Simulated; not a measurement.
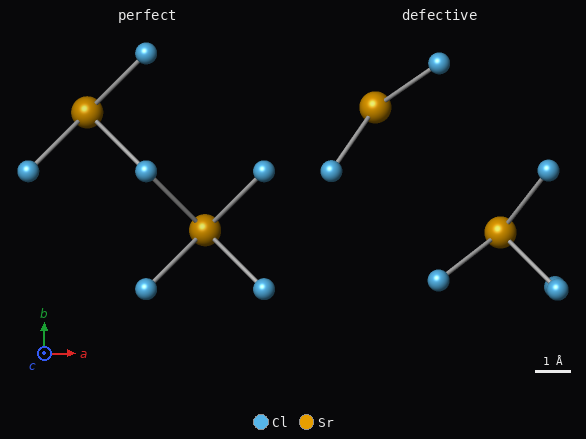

Left: perfect SrCl$_{2}$. Right: the same region with a pair of point defects, after relaxing the atoms in a supercell of 96 sites. The picture is a ball-and-stick view of the atoms within 4.6 Å of one point, in a slice 5.0 Å thick across the line of sight, seen along the c axis.

The calculation used DFT, PBEsol, PAW, plane waves. (plane-wave cutoff 420 eV; k-point mesh 1 × 1 × 1; mesh shifted by (0.25, 0.25, 0.25); no spin polarisation) Fermi-Dirac smearing of 0.01 eV. The axes drawn are those of the host's conventional cell.

What kind of defect was made?

Answer. A chlorine atom is replaced by strontium and a strontium atom is replaced by chlorine, the two sites 3.0 Å apart.

The charge state of the cell is 0.

What does the relaxation do around it?

Answer. In the host the Cl atom has 4 Sr at 2.99 Å, 6 Cl at 3.45 Å; the Sr atom ends with 7 Cl at 2.77 to 2.96 Å. In the host the Sr atom has 8 Cl at 2.99 Å; the Cl atom ends with 4 Sr at 2.77 to 2.96 Å, 1 Cl at 3.13 Å. Of the host's atoms, a chlorine atom moves furthest from its site, by 3.02 Å. The Sr atom itself moves about 3.11 Å from where it was put, the exact value depending on how a shift of the host is counted. The Cl atom itself moves about 2.88 Å from where it was put, the exact value depending on how a shift of the host is counted.

Time and hardware: the run behind this (96 atoms in its input, 3 SCF iterations) took 72 s of wall time on one NVIDIA GB300 GPU, with 8 threads of Arm Neoverse V2. Command: `dft run in.yaml --threads 8 --pin off --max-ram 118750MiB --runs-dir r --events-out ev --progress --plain --backend cuda --devices 0,`. The machine was shared with other jobs. The program was a development build.
